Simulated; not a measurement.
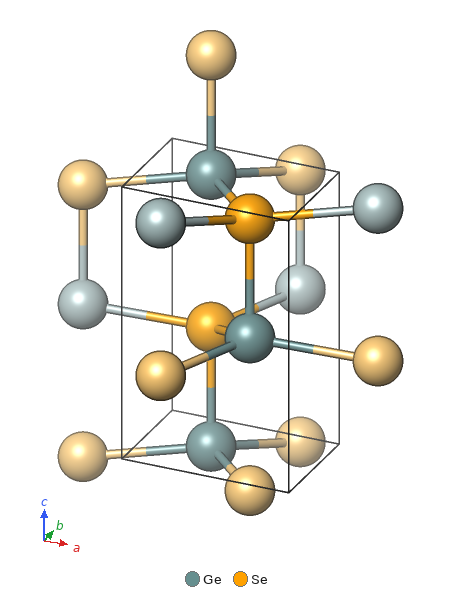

This ball-and-stick model is shown slightly off an axis. The edges of the conventional unit cell are marked. Periodic images bonded to atoms of the box are shown as well, in fainter colours.

GeSe, space group P6_3mc (No. 186), a = 4.76 Å, b = 4.76 Å, c = 5.83 Å, α = 90.00°, β = 90.00°, γ = 120.00°.

Theory: DFT, PBE, plane waves, PAW. Numerical settings: wavefunction cutoff 420 eV, k-points on a 6×6×4 grid, Fermi-Dirac smearing of 0.02 eV, no spin polarisation.

### What is the electronic character?

A semiconductor at this level, with a gap of 0.84 eV, indirect; the smallest direct gap is 1.39 eV.

### What is the computed pressure?

The computed pressure is 1.1 GPa (compressed: it would expand). The stress isn't hydrostatic: its largest component is 1.7 GPa in size.

Provenance: a structure type filled with these elements by a generator (whether the compound takes this form wasn't checked). Earlier steps of the study, as a rule a relaxation of our own, may have changed the cell and positions, so they can lie some per cent off the listed ones. It was the input of a calculation with the program.

Cost: the PBE band structure behind this (4 atoms in its input) took 13 s (wall time) on 2 threads of Arm Neoverse V1, with a peak memory of 0.41 GiB. Launch command: `dft run input.yaml --threads 2 --pin off --max-ram 2211MiB --backend cpu --events-out ev --progress --plain --runs-dir out`. The host was shared with other jobs. The program was a development build.
